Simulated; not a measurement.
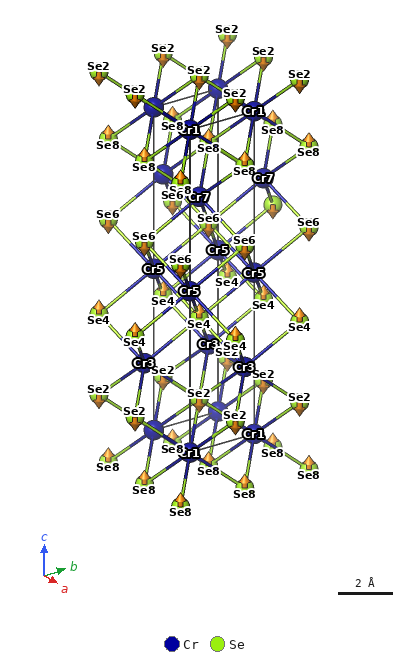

A relaxation of crystalline CrSe (a generated structure, set up in P6_3/mmc). The starting structure is drawn; orange arrows show the displacements (the part carried along by the change of the cell is left out), magnified 5 times.

Style: ball-and-stick. Shown: the cell of the calculation, slightly off an axis.

Case: stacking ABAC.

Method: DFT r2SCAN, scalar-relativistic, plane waves, PAW. Settings: plane-wave cutoff 500 eV; k-point mesh 12 × 12 × 3; occupations gaussian; smearing width 0.1 eV; collinear spin; cell and atoms relaxed; force threshold 0.01 eV/Å; at most 45 steps.

### Which element moves most?

Selenium: up to 0.11 Å, against 0.00 Å for chromium.

### Describe the change and its energy.

The largest moves relative to the cell, 0.11 Å, are those of Se2, Se4, Se6 and Se8. Se2 goes along −c. Cr stays in place. Cell: a = b 3.776 → 3.713 Å (−1.7 %), c 12.343 → 12.983 Å (+5.2 %). Volume +1.7 %. Among the contacts that change: Se2–Se4 3.086 → 3.471 Å, Cr3–Se4 2.671 → 2.758 Å, Cr1–Se2 2.671 → 2.622 Å. Bond angles that change, for instance: Se6–Cr7–Se8 70.6° → 78.0°, Se6–Cr7–Se6 90.0° → 84.6°, Cr7–Se8–Cr7 90.0° → 84.6°. The space group stays P6_3/mmc (No. 194). After 3 accepted moves (4 points after the start) the energy has fallen by 47.6 meV per atom. The largest force component goes from 1.1 to 0.00015 eV/Å. The pressure goes from 1.91 to 0.00 GPa. The SCF was repeated once at an unchanged geometry on a basis and grid sized afresh for the cell, which shifted the energy by 0.2 meV per atom at most.

Timing: the r2SCAN cell relaxation behind this (8 atoms in its input) took 7.1 min of wall time on 2 threads of Intel Xeon Platinum 8375C (Ice Lake), with a peak memory of 1.5 GiB. The command was `dft run input.yaml --threads 2 --pin off --max-ram 4096MiB --backend cpu --events-out ev --progress --plain --runs-dir out`. The host was shared with other jobs. The program was a development build.
